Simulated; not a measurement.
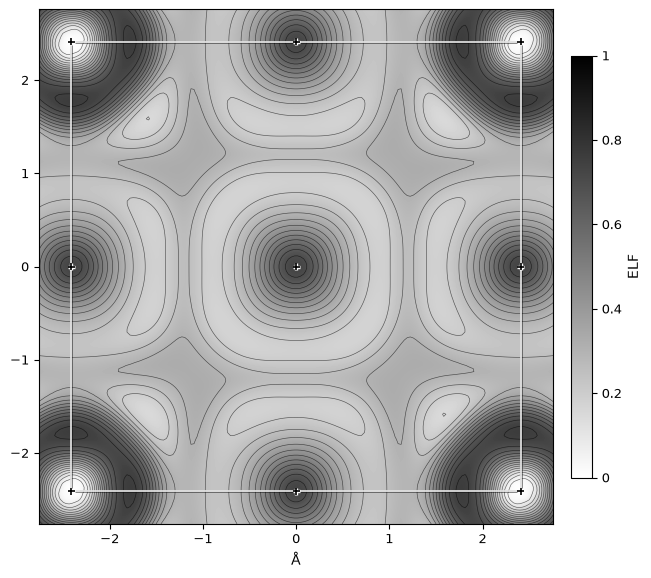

The electron localisation function on a plane through atoms (crosses mark nuclei in the plane).

Level of theory: DFT PBE, scalar-relativistic, plane waves, PAW.

Candidates:
A. TiCo, a = 2.99 Å, b = 2.99 Å, c = 2.99 Å, α = 90.00°, β = 90.00°, γ = 90.00°. Space group Pm-3m; a structure generated by program, which may or may not match a known phase; spin-polarised.
B. AlN, a = 5.20 Å, b = 5.20 Å, c = 3.38 Å, α = 90.00°, β = 90.00°, γ = 120.00°. Space group P6/mmm; a structure generated by program, which may or may not match a known phase.
C. TaNi₃, a = 4.82 Å, b = 4.82 Å, c = 4.82 Å, α = 90.00°, β = 90.00°, γ = 90.00°. Space group Im-3m; a structure generated by program, which may or may not match a known phase; computed without spin polarisation.

### Which system is this?

Candidate C: TaNi₃ on the (100) plane of the conventional cell, which holds Ta and Ni. Ta–Ni (2.41 Å): the ELF is about 0.30 at the midpoint; no shared electron pair shows on this line. Ni–Ni (2.41 Å): the ELF is about 0.25 at the midpoint; no localised pair shows between them.

Timing: 3 timed runs behind this (inputs of 2 to 4 atoms) took 42 to 46 s of wall time each, on one thread of Intel Xeon at 2.7 GHz. Launch command: `dft run input.yaml --threads 1 --pin off --max-ram 2560MiB --backend cpu --events-out ev --progress --plain --runs-dir out`. The hosts were shared with other jobs. The program was a development build.
